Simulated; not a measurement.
Run report: Cu4O3, density-of-states calculation (part 2 of 2)

The same run, continued: Cu4O3 (14 atoms in the cell); DFT PBE+U, scalar-relativistic, plane waves, PAW, Ueff = 4 eV on Cu d, spin-polarised; cutoff 420 eV, 5×6×6 k-mesh, Gaussian smearing of 0.1 eV, collinear spins. The structure was built on a prototype by a generator; it need not be a known phase. It belongs to a series of runs on one base structure; here: 2 of 8 O atoms taken out at random, relaxed.

Geometry of the input (Å; fractional positions):
```
5.9100  -0.0349  -0.0072
-0.0453  -5.9085  0.0074
-2.9436  2.9608  -5.0088
Cu 0.9984  0.7503  0.4993
Cu 0.9985  0.2498  0.4983
Cu 0.4990  0.7502  0.4990
Cu 0.4984  0.2499  0.4983
Cu 0.9983  0.2493  0.9978
Cu 0.9981  0.7499  0.9975
Cu 0.4985  0.2499  0.9985
Cu 0.4985  0.7499  0.9985
O  0.8839  0.3852  0.7688
O  0.3633  0.8648  0.7279
O  0.3737  0.3751  0.7484
O  0.1130  0.1144  0.2277
O  0.6233  0.1247  0.2484
O  0.6336  0.6351  0.2691
```

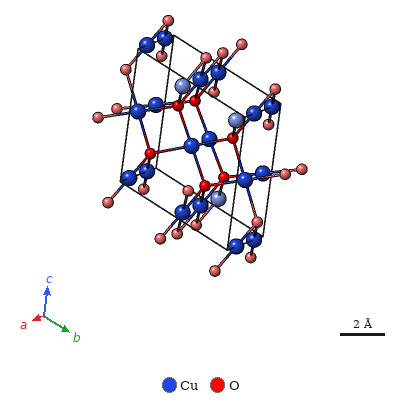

The structure as given in the input (ball-and-stick view of the reduced cell, seen slightly off an axis; neighbours outside the cell are drawn fainter). An atom can appear more than once, as a periodic image.

## Output, continued
```
SCF iter   1: F=—  HF=-56392.194921 eV  |F-HF|=—  |Δ(HF+E_count)|=         —  Δρ=4.79e-2 (↑4.79e-2 ↓4.79e-2)  dr2=8.10e0  dr2_m=1.53e0  M=0.006 μB ∫|m|=1.182 μB  β_m=0.30  ethr=3.10e-3  ⟨swp⟩=4.8  Hψ=59697  notcnv=0  defer=31
preconditioner: auto → Kerker (q_TF=auto, 2.761 Å⁻¹)  [metal: Δε(μ)=0.005 eV  Ē_g=8.345 eV  σ=0.100 eV  W_gap=0.03  n_scr=60 (ndim 8)  ℏωp=31.3 eV  f_vac=0.017  D(μ)=7.82/eV (n_scr^D=60)]
spin=Collinear: Kerker preconditioning applied to the charge; magnetization (m = ρ↑ − ρ↓) channel mixes plain (no charge-response kernel on spin).
SCF iter   2: F=—  HF=-56391.577380 eV  |F-HF|=—  |Δ(HF+E_count)|=   6.18e-1  Δρ=2.64e-2 (↑2.64e-2 ↓2.64e-2)  dr2=2.03e0  dr2_m=5.20e-1  M=0.007 μB ∫|m|=1.441 μB  β_m=0.30  ethr=3.10e-3  ⟨swp⟩=2.0  Hψ=31060  notcnv=0  defer=280
SCF iter   3: F=—  HF=-56391.915450 eV  |F-HF|=—  |Δ(HF+E_count)|=   3.38e-1  Δρ=1.54e-2 (↑1.53e-2 ↓1.54e-2)  dr2=9.71e-1  dr2_m=1.46e-1  M=0.009 μB ∫|m|=1.725 μB  β_m=0.30  ethr=1.08e-3  ⟨swp⟩=2.4  Hψ=25646  notcnv=0  defer=280
SCF iter   4: F=—  HF=-56392.165077 eV  |F-HF|=—  |Δ(HF+E_count)|=   2.50e-1  Δρ=7.78e-3 (↑7.78e-3 ↓7.78e-3)  dr2=2.93e-1  dr2_m=4.96e-2  M=0.021 μB ∫|m|=2.043 μB  β_m=0.30  ethr=5.17e-4  ⟨swp⟩=2.0  Hψ=30431  notcnv=0  defer=288
SCF iter   5: F=—  HF=-56392.240926 eV  |F-HF|=—  |Δ(HF+E_count)|=   7.58e-2  Δρ=8.11e-3 (↑8.11e-3 ↓7.19e-3)  dr2=1.59e-1  dr2_m=6.22e-2  M=0.009 μB ∫|m|=2.343 μB  β_m=1.00  ethr=1.56e-4  ⟨swp⟩=2.3  Hψ=32927  notcnv=0  defer=288
SCF iter   6: F=—  HF=-56392.333566 eV  |F-HF|=—  |Δ(HF+E_count)|=   9.26e-2  Δρ=7.03e-3 (↑6.51e-3 ↓7.03e-3)  dr2=9.96e-2  dr2_m=5.23e-2  M=0.018 μB ∫|m|=2.750 μB  β_m=1.00  ethr=8.47e-5  ⟨swp⟩=2.3  Hψ=31169  notcnv=0  defer=288
SCF iter   7: F=—  HF=-56392.410330 eV  |F-HF|=—  |Δ(HF+E_count)|=   7.68e-2  Δρ=6.19e-3 (↑5.91e-3 ↓6.19e-3)  dr2=1.22e-1  dr2_m=4.16e-3  M=0.005 μB ∫|m|=2.899 μB  β_m=1.00  ethr=5.30e-5  ⟨swp⟩=2.0  Hψ=33827  notcnv=0  defer=291
SCF iter   8: F=—  HF=-56392.521557 eV  |F-HF|=—  |Δ(HF+E_count)|=   1.11e-1  Δρ=4.69e-3 (↑4.63e-3 ↓4.69e-3)  dr2=5.27e-2  dr2_m=1.48e-2  M=0.002 μB ∫|m|=3.087 μB  β_m=1.00  ethr=5.30e-5  ⟨swp⟩=2.0  Hψ=30474  notcnv=0  defer=289
SCF iter   9: F=—  HF=-56392.580671 eV  |F-HF|=—  |Δ(HF+E_count)|=   5.91e-2  Δρ=3.90e-3 (↑3.90e-3 ↓3.84e-3)  dr2=1.87e-2  dr2_m=1.63e-2  M=-0.002 μB ∫|m|=3.259 μB  β_m=1.00  ethr=2.80e-5  ⟨swp⟩=1.0  Hψ=18656  notcnv=0  defer=289
SCF iter  10: F=—  HF=-56392.632833 eV  |F-HF|=—  |Δ(HF+E_count)|=   5.22e-2  Δρ=2.43e-3 (↑1.88e-3 ↓2.43e-3)  dr2=7.20e-3  dr2_m=5.36e-3  M=-0.001 μB ∫|m|=3.356 μB  β_m=1.00  ethr=9.95e-6  ⟨swp⟩=2.0  Hψ=36302  notcnv=0  defer=289
SCF iter  11: F=—  HF=-56392.677145 eV  |F-HF|=—  |Δ(HF+E_count)|=   4.43e-2  Δρ=1.91e-3 (↑1.91e-3 ↓1.80e-3)  dr2=8.48e-3  dr2_m=3.13e-3  M=-0.003 μB ∫|m|=3.422 μB  β_m=0.30  ethr=3.83e-6  ⟨swp⟩=2.0  Hψ=32323  notcnv=0  defer=289
Mixer restart at iter 11: flushing history
spin-set hold released at iteration 11 (site moments contracting): the magnetisation degrees of freedom join the quasi-Newton model from the next iteration; the mixer history was flushed
SCF iter  12: F=—  HF=-56392.715890 eV  |F-HF|=—  |Δ(HF+E_count)|=   3.87e-2  Δρ=2.68e-3 (↑2.68e-3 ↓2.64e-3)  dr2=1.45e-2  dr2_m=7.59e-3  M=-0.002 μB ∫|m|=3.470 μB  β_m=0.60  ethr=3.83e-6  ⟨swp⟩=2.0  Hψ=36314  notcnv=0  defer=289
SCF iter  13: F=—  HF=-56392.775168 eV  |F-HF|=—  |Δ(HF+E_count)|=   5.93e-2  Δρ=1.98e-3 (↑1.98e-3 ↓1.82e-3)  dr2=6.07e-3  dr2_m=3.91e-3  M=-0.001 μB ∫|m|=3.558 μB  β_m=0.78  ethr=3.83e-6  ⟨swp⟩=2.0  Hψ=37031  notcnv=0  defer=292
SCF iter  14: F=—  HF=-56392.782427 eV  |F-HF|=—  |Δ(HF+E_count)|=   7.26e-3  Δρ=2.50e-3 (↑2.50e-3 ↓2.49e-3)  dr2=2.87e-2  dr2_m=1.62e-3  M=-0.000 μB ∫|m|=3.617 μB  β_m=0.64  ethr=3.23e-6  ⟨swp⟩=2.0  Hψ=38780  notcnv=0  defer=298
SCF iter  15: F=—  HF=-56392.776216 eV  |F-HF|=—  |Δ(HF+E_count)|=   6.21e-3  Δρ=3.90e-4 (↑3.89e-4 ↓3.90e-4)  dr2=1.06e-3  dr2_m=4.70e-6  M=-0.000 μB ∫|m|=3.591 μB  β_m=0.73  ethr=3.23e-6  ⟨swp⟩=2.0  Hψ=37164  notcnv=0  defer=299
SCF iter  16: F=—  HF=-56392.776360 eV  |F-HF|=—  |Δ(HF+E_count)|=   1.44e-4  Δρ=3.97e-4 (↑3.97e-4 ↓3.92e-4)  dr2=9.86e-4  dr2_m=7.84e-6  M=-0.000 μB ∫|m|=3.589 μB  β_m=0.68  ethr=5.66e-7  ⟨swp⟩=2.0  Hψ=35690  notcnv=0  defer=299
SCF iter  17: F=—  HF=-56392.776244 eV  |F-HF|=—  |Δ(HF+E_count)|=   1.16e-4  Δρ=2.55e-4 (↑2.47e-4 ↓2.55e-4)  dr2=2.98e-4  dr2_m=9.75e-6  M=-0.000 μB ∫|m|=3.588 μB  β_m=0.70  ethr=5.24e-7  ⟨swp⟩=2.0  Hψ=34992  notcnv=0  defer=299
SCF iter  18: F=—  HF=-56392.776178 eV  |F-HF|=—  |Δ(HF+E_count)|=   6.58e-5  Δρ=9.26e-5 (↑9.26e-5 ↓8.52e-5)  dr2=5.59e-5  dr2_m=2.19e-6  M=-0.000 μB ∫|m|=3.588 μB  β_m=0.75  ethr=1.58e-7  ⟨swp⟩=2.1  Hψ=30029  notcnv=0  defer=299
SCF iter  19: F=—  HF=-56392.776353 eV  |F-HF|=—  |Δ(HF+E_count)|=   1.75e-4  Δρ=5.66e-5 (↑5.66e-5 ↓5.34e-5)  dr2=2.77e-5  dr2_m=3.50e-7  M=-0.000 μB ∫|m|=3.588 μB  β_m=0.73  ethr=2.98e-8  ⟨swp⟩=2.1  Hψ=35154  notcnv=0  defer=299
SCF iter  20: F=—  HF=-56392.776351 eV  |F-HF|=—  |Δ(HF+E_count)|=   1.36e-6  Δρ=7.00e-5 (↑7.00e-5 ↓6.66e-5)  dr2=2.79e-5  dr2_m=6.15e-7  M=-0.000 μB ∫|m|=3.588 μB  β_m=0.70  ethr=1.48e-8  ⟨swp⟩=2.0  Hψ=35745  notcnv=0  defer=299
SCF iter  21: F=—  HF=-56392.776347 eV  |F-HF|=—  |Δ(HF+E_count)|=   4.82e-6  Δρ=2.22e-5 (↑2.22e-5 ↓2.19e-5)  dr2=3.65e-6  dr2_m=5.79e-8  M=-0.000 μB ∫|m|=3.588 μB  β_m=0.71  ethr=1.48e-8  ⟨swp⟩=2.0  Hψ=28715  notcnv=0  defer=299
SCF iter  22: F=—  HF=-56392.776346 eV  |F-HF|=—  |Δ(HF+E_count)|=   1.76e-7  Δρ=2.11e-5 (↑2.11e-5 ↓1.99e-5)  dr2=1.46e-6  dr2_m=1.63e-7  M=-0.000 μB ∫|m|=3.588 μB  β_m=0.64  ethr=1.94e-9  ⟨swp⟩=2.0  Hψ=30961  notcnv=0  defer=299
SCF iter  23: F=—  HF=-56392.776346 eV  |F-HF|=—  |Δ(HF+E_count)|=   5.41e-9  Δρ=1.18e-5 (↑1.14e-5 ↓1.18e-5)  dr2=5.47e-7  dr2_m=4.66e-8  M=-0.000 μB ∫|m|=3.588 μB  β_m=0.58  ethr=7.78e-10  ⟨swp⟩=2.0  Hψ=35101  notcnv=0  defer=299
SCF iter  24: F=—  HF=-56392.776346 eV  |F-HF|=—  |Δ(HF+E_count)|=   4.21e-9  Δρ=6.62e-6 (↑6.62e-6 ↓6.25e-6)  dr2=1.81e-7  dr2_m=3.46e-9  M=-0.000 μB ∫|m|=3.588 μB  β_m=0.56  ethr=2.91e-10  ⟨swp⟩=2.1  Hψ=29715  notcnv=0  defer=299
SCF iter  25: F=-56392.776346 eV  HF=-56392.776346 eV  |F-HF|=1.93e-9  |Δ(HF+E_count)|=  3.42e-10  Δρ=2.80e-6 (↑2.76e-6 ↓2.80e-6)  dr2=6.40e-8  dr2_m=8.26e-10  M=-0.000 μB ∫|m|=3.588 μB  ethr=5.32e-11  ⟨swp⟩=8.1  Hψ=66894  notcnv=0
SCF 1 converged in 25 iterations: F = -56392.776346 eV  dr2 = 6.40e-8
  greatest PAW one-centre occupation: 1.000 electrons in one spin orbital (limit 2), on the Cu atom at site 2 (counted from 0), in its partial waves of l = 0
SCF converged after 25 iterations
Magnetization: -0.0002 μB (93.9999 up, 94.0001 down)
Absolute magnetization: 3.5527 μB (∫|ρ↑−ρ↓|, with the PAW one-centre terms)
Spin contamination: 1.8475 ħ² per cell (⟨S²⟩ above its minimum at these occupations)
Per-site moments (μB) at R_I (Å): [(0.02477180151461853, 0.7719728473278141), (-0.5589277419565571, 0.7988327723946197), (0.024726826884236455, 0.7720995750423969), (-0.5588847134450782, 0.7988633420632927), (-0.024810638118149677, 0.7719273508175867), (-0.02476103132977208, 0.7720699936787506), (0.5588913348096345, 0.7987673725726417), (0.5588299452124025, 0.7987764887364667), (-0.16544331909080426, 0.7719273508175867), (0.1654631437535581, 0.7719728473278141), (-3.5805024686251416e-5, 0.7988370888662957), (-0.16496539225378581, 0.7719778718195437), (-3.46379565730955e-5, 0.7987673725726417), (0.16499063593140909, 0.7720454574014863)]
Free energy (F): -56392.776346 eV
Harris-Foulkes:  -56392.776346 eV  (|F-HF|=1.93e-9)
Internal energy: -56392.776224 eV  (E = F + TS)
E sigma→0 (E₀):  -56392.776285 eV
Entropy (-TS):   -0.000123 eV (-0.009 meV/atom)
Fermi energy:    9.808944 eV
--- Per-component energies (eV) ---
  E_band       = -3936.611509
  E_kinetic    = 3426.492632
  E_local      = -41034.642137  (includes V_loc(G=0)·N_el)
  E_nonlocal   = 3446.146766
  E_hartree    = 17850.789608
  E_xc         = -1141.627581
  E_vxc        = -1465.864057  (∫ρ·V_xc dr)
  E_hubbard    = 4.580447  (on-site DFT+U / exact-exchange correction)
  E_vhub       = -143.731925  (the Hubbard potential's part of the band-sum identity)
  E_paw        = -14273.268328  (= ΣΔE_a)
  E_vpaw       = -3866.587672  (= ΣTr[D̂ρ^β])
  E_aug_tail   = 0.016808  (compensation charges beyond the density's cutoff)
  E_ewald      = -24671.264440
  E_smearing   = -0.000123  (= −TS)
  E_closure    = -0.000000  (closes the sum)
  Σ components = -56392.776346   (vs F -56392.776346, Δ=0.00e0)
--- Forces (eV/Å), atoms counted from 1 ---
  atom   1  Cu     0.00170293     0.00058017     0.00455833
  atom   2  Cu     0.00001689     0.00003173     0.00050157
  atom   3  Cu    -0.00221404    -0.00004135     0.00241710
  atom   4  Cu    -0.00026289     0.00065603     0.00027369
  atom   5  Cu    -0.00142587    -0.00103099    -0.00262216
  atom   6  Cu    -0.00072270     0.00337209    -0.00401641
  atom   7  Cu     0.00007698    -0.00033842    -0.00091979
  atom   8  Cu    -0.00030973     0.00020087    -0.00022041
  atom   9  O      0.00223502    -0.00271603     0.00568807
  atom  10  O      0.00097596    -0.00081531    -0.00527109
  atom  11  O     -0.00108965     0.00091264     0.00053060
  atom  12  O     -0.00132163    -0.00069929    -0.00254347
  atom  13  O      0.00204251    -0.00174896    -0.00045546
  atom  14  O      0.00029655     0.00163639     0.00207959
  max |Σ_I F_I| component: 4.42e-7 eV/Å
--- Stress (GPa, compression-positive) ---
       -0.171630      -0.012158      -0.012405
       -0.012158      -0.141671      -0.012096
       -0.012405      -0.012096      -0.220638
  P = ⅓ Tr σ = -0.1780 GPa (-1.780 kbar)
--- Band table (eV; the first three rows and the last of 184) ---
  k-point 0 ↑: bands = ["-103.2061", "-103.2054", "-102.4530", "-102.4522", "-101.2512", "-101.2498", "-101.2196", "-101.2185", "-60.9059", "-60.8990", "-60.8286", "-60.8240", "-59.9600", "-59.9591", "-59.9250", "-59.9169", "-59.8844", "-59.8804", "-59.6979", "-59.6971", "-58.7354", "-58.7262", "-58.6965", "-58.6873", "-58.6334", "-58.6321", "-58.6058", "-58.6023", "-58.5968", "-58.5957", "-58.5893", "-58.5861", "-9.5959", "-9.0683", "-8.6969", "-8.5208", "-8.5192", "-8.3841", "1.8391", "2.6016", "2.7529", "2.7988", "2.9012", "3.1209", "3.2580", "3.7059", "4.4724", "4.6012", "4.6320", "4.7104", "4.9139", "4.9259", "4.9852", "5.1162", "5.2669", "5.2924", "5.3031", "5.3970", "5.4119", "5.4968", "5.6018", "5.6243", "5.6302", "5.6993", "5.7357", "5.8583", "5.8875", "6.0163", "6.0365", "6.2872", "6.3452", "6.3784", "6.5202", "6.5830", "6.7029", "6.7262", "6.7307", "6.7827", "6.8266", "6.8987", "6.9100", "6.9682", "7.0415", "7.0461", "7.0679", "7.1352", "7.3497", "7.4990", "7.7150", "8.1642", "8.7036", "9.0027", "9.0308", "9.6690", "10.4882", "10.9155", "11.1211", "11.8757", "12.2012", "13.5375", "13.6090", "15.2909", "15.3098"]
  k-point 1 ↑: bands = ["-103.2061", "-103.2053", "-102.4529", "-102.4522", "-101.2511", "-101.2497", "-101.2196", "-101.2184", "-60.9059", "-60.8990", "-60.8286", "-60.8240", "-59.9600", "-59.9592", "-59.9250", "-59.9169", "-59.8844", "-59.8804", "-59.6979", "-59.6971", "-58.7355", "-58.7262", "-58.6965", "-58.6873", "-58.6334", "-58.6321", "-58.6058", "-58.6023", "-58.5969", "-58.5957", "-58.5894", "-58.5861", "-9.5357", "-9.0735", "-8.7588", "-8.5923", "-8.4962", "-8.3459", "2.0066", "2.6520", "2.8090", "2.8618", "2.9346", "3.1751", "3.3006", "3.5814", "4.2913", "4.3874", "4.5787", "4.6800", "4.8619", "4.9450", "4.9696", "5.0816", "5.1262", "5.2176", "5.2212", "5.2843", "5.2960", "5.4986", "5.5152", "5.5790", "5.6438", "5.6875", "5.7239", "5.8542", "5.8956", "6.0959", "6.3249", "6.3856", "6.3928", "6.4930", "6.5052", "6.5289", "6.5851", "6.7106", "6.7779", "6.8158", "6.8227", "6.8664", "6.9349", "6.9786", "6.9920", "7.1075", "7.1359", "7.2828", "7.4826", "7.5691", "7.8968", "8.2100", "8.6658", "8.9491", "8.9685", "9.5524", "10.3144", "11.0398", "11.1402", "12.0879", "12.4569", "13.6292", "13.6957", "15.2587", "15.2792"]
  k-point 2 ↑: bands = ["-103.2060", "-103.2052", "-102.4527", "-102.4520", "-101.2509", "-101.2496", "-101.2194", "-101.2182", "-60.9059", "-60.8990", "-60.8286", "-60.8240", "-59.9600", "-59.9592", "-59.9251", "-59.9170", "-59.8844", "-59.8804", "-59.6979", "-59.6971", "-58.7355", "-58.7262", "-58.6965", "-58.6873", "-58.6334", "-58.6321", "-58.6057", "-58.6022", "-58.5970", "-58.5958", "-58.5895", "-58.5861", "-9.3715", "-9.0738", "-8.9122", "-8.6845", "-8.5372", "-8.2568", "2.4335", "2.7517", "2.9251", "2.9835", "3.0143", "3.3752", "3.4386", "3.4452", "4.0100", "4.0639", "4.1578", "4.4606", "4.4886", "4.6424", "4.9065", "5.0184", "5.0236", "5.1801", "5.2478", "5.3039", "5.3298", "5.4093", "5.4946", "5.5270", "5.6347", "5.6832", "5.7172", "5.8611", "5.9318", "5.9883", "6.2908", "6.4368", "6.4646", "6.5066", "6.5533", "6.6492", "6.6637", "6.7302", "6.7999", "6.8787", "6.8953", "6.9064", "7.0326", "7.0548", "7.0554", "7.0633", "7.2882", "7.3331", "7.7697", "7.9150", "8.2746", "8.2865", "8.5397", "8.8230", "8.8295", "9.2473", "10.2429", "10.8573", "11.6899", "12.1279", "13.1639", "13.8413", "13.8981", "14.6618", "15.0833"]
  k-point 91 ↓: bands = ["-103.2061", "-103.2057", "-102.4521", "-102.4515", "-101.2512", "-101.2499", "-101.2188", "-101.2177", "-60.9041", "-60.9017", "-60.8276", "-60.8262", "-59.9602", "-59.9598", "-59.9242", "-59.9171", "-59.8837", "-59.8802", "-59.6976", "-59.6969", "-58.7355", "-58.7274", "-58.6930", "-58.6898", "-58.6339", "-58.6327", "-58.6060", "-58.6029", "-58.5966", "-58.5955", "-58.5881", "-58.5868", "-9.3880", "-9.0398", "-8.8728", "-8.6176", "-8.4967", "-8.4399", "2.2124", "2.7268", "2.8179", "3.0440", "3.3307", "3.3776", "3.6114", "3.6535", "3.7924", "4.1595", "4.2722", "4.4970", "4.5590", "4.6514", "4.7817", "4.9722", "5.0543", "5.1548", "5.3547", "5.3795", "5.4501", "5.4609", "5.5704", "5.6057", "5.6911", "5.7416", "5.7801", "5.9838", "6.0600", "6.0853", "6.2046", "6.2977", "6.3346", "6.3808", "6.5087", "6.5452", "6.6043", "6.6277", "6.6678", "6.7384", "6.8124", "6.8614", "6.9265", "7.0052", "7.0819", "7.3444", "7.4627", "7.5298", "7.7113", "7.7197", "7.7632", "7.9226", "8.0667", "8.7212", "8.7641", "9.0077", "10.3300", "10.8324", "11.6862", "12.9826", "13.1378", "13.4080", "13.8640", "14.2279", "15.2079"]
Occupation matrices written to [file]
--- Löwdin populations: 14 sites ---
  site symbol       q [e]    m [muB]
     0     Cu     18.4687     0.0196
     1     Cu     17.9631    -0.5031
     2     Cu     18.4686     0.0197
     3     Cu     17.9629    -0.5030
     4     Cu     18.4687    -0.0196
     5     Cu     18.4686    -0.0197
     6     Cu     17.9631     0.5030
     7     Cu     17.9629     0.5029
     8      O      6.9225    -0.2136
     9      O      6.9225     0.2136
    10      O      6.9244    -0.0000
    11      O      6.9227    -0.2130
    12      O      6.9241    -0.0000
    13      O      6.9228     0.2130
  spilling = 0.003906 (of n_electrons = 188.000000)
```

## Key numbers

- outcome: converged
- space group (tolerance 0.01 Å): C2 (5)
- electrons treated: 188
- free energy: −56392.7763 eV
- Fermi energy: 9.809 eV
- gap on the k-point mesh: 0.31 eV
- net moment of the cell: 0.00 μB
- integrated absolute moment: 3.55 μB
- pressure: −0.18 GPa
- largest force (length of the vector): 0.007 eV/Å
- hardware: 4 threads of AMD EPYC (Zen 3), 32 GiB of memory available, shared host
- wall time: 5.2 min (CPU time 20 min)
- peak memory: 2.9 GiB

## Remarks

The electronic state found may not be the lowest one.
